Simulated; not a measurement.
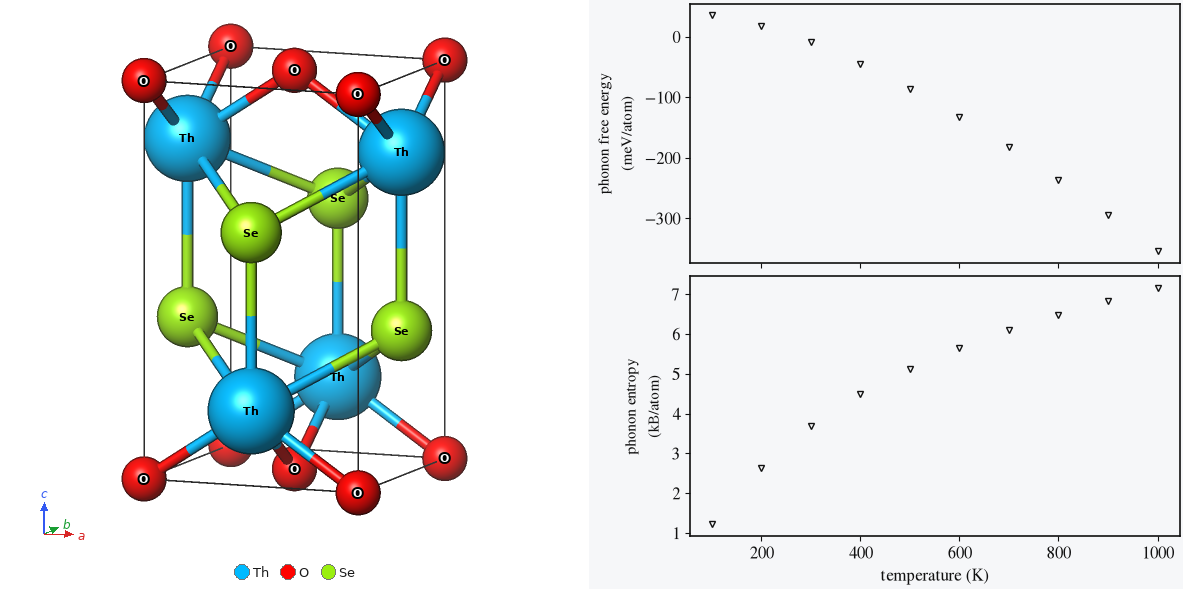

Plotted: phonon free energy and phonon entropy against temperature for ThSeO, space group P4/nmm (No. 129) (cell built by us, not taken from a database). The conventional cell is drawn beside the plot.

Starting cell:
```
CELL_PARAMETERS angstrom
3.99687 0.00000 0.00000
0.00000 3.99687 0.00000
0.00000 0.00000 6.98611
ATOMIC_POSITIONS crystal
Th 0.50000 0.00000 0.18830
Th 0.00000 0.50000 0.81170
O 0.00000 0.00000 0.00000
O 0.50000 0.50000 0.00000
Se 0.50000 0.00000 0.63574
Se 0.00000 0.50000 0.36426
```

Calculation: plane-wave density functional theory, PAW datasets, Gaussian smearing 0.05 eV: harmonic lattice thermodynamics at fixed volume from displacements in the supercell given; kB is Boltzmann's constant. Level: PBEsol, no spin polarisation.

- PAW set: soft_2
- wave cutoff: 420 eV
- k mesh of unit cell: 6×6×4
- supercell: (2, 2, 1)

**What does the phonon free energy do across the range?**

It falls from 35 meV/atom at temperature 100 K to −355 meV/atom at 1000 K.

**How does the phonon entropy vary with temperature?**

It rises from 1.211 kB/atom at temperature 100 K to 7.149 kB/atom at 1000 K.

The computed values:

| temperature (K) | phonon free energy (meV/atom) | phonon entropy (kB/atom) |
| --- | --- | --- |
| 100 | 35 | 1.211 |
| 200 | 18 | 2.640 |
| 300 | −9 | 3.683 |
| 400 | −44 | 4.478 |
| 500 | −86 | 5.115 |
| 600 | −132 | 5.644 |
| 700 | −183 | 6.095 |
| 800 | −237 | 6.488 |
| 900 | −295 | 6.836 |
| 1000 | −355 | 7.149 |

A run of the PBEsol phonon calculation behind this needed 3 min on 4 threads of Arm Neoverse V1. Command: `dft run input.yaml --threads 4 --pin off --max-ram 8192MiB --backend cpu --events-out ev --progress --plain --runs-dir out`. The host was shared, and the program was a development build.
